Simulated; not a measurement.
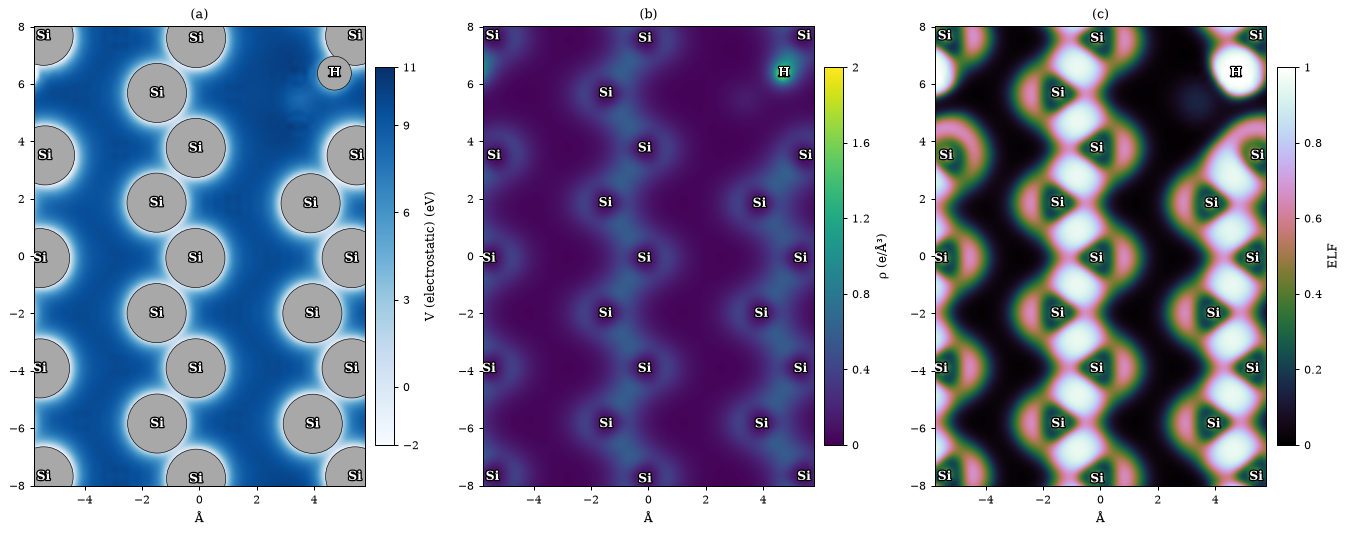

Figure 1: Si21H (cell charge +1, with a compensating background) (cell with a defect). (a) electrostatic potential (local pseudopotential plus Hartree) felt by an electron; (b) valence electron density; (c) electron localisation function on the (11̄0) plane of the calculation cell. Grey discs cover the atomic cores in the potential map.

The calculation used an electronic-structure code, DFT PBE, scalar-relativistic, plane waves, PAW.

In a PAW calculation such maps are meaningful between the atoms, not at the nuclei.

Q: Describe what can be read from this map.

A: The plane passes through Si and H nuclei.
Si–H (1.49 Å): ρ at the midpoint is about 0.72 e/Å³; the ELF climbs to about 1 towards the hydrogen, as it does in any bond to H: an ordinary covalent bond to hydrogen.
Si–Si (2.32 Å): the density is about 0.59 e/Å³ at the midpoint; the ELF peaks at about 0.95 between the atoms (localised, covalent bonding).
Si–Si (2.36 Å): ρ at the midpoint is about 0.57 e/Å³; the ELF peaks at about 0.95 between the atoms, as expected for a covalent bond.
Between the atoms the lowest density in this plane is 0.01 e/Å³.
Outside the cores the potential energy rises away from the atoms and is highest about 1.4 Å from the nearest atoms; its zero is arbitrary.

Cost: the PBE relaxation behind this (66 atoms in its input) took 5.6 min (wall time) on 8 threads of Arm Neoverse V1, with a peak memory of 10 GiB. Launch command: `dft run input.yaml --threads 8 --pin off --max-ram 32768MiB --backend cpu --events-out ev --progress --plain --runs-dir out`. The host was shared, so the time is rough. The program was a development build.
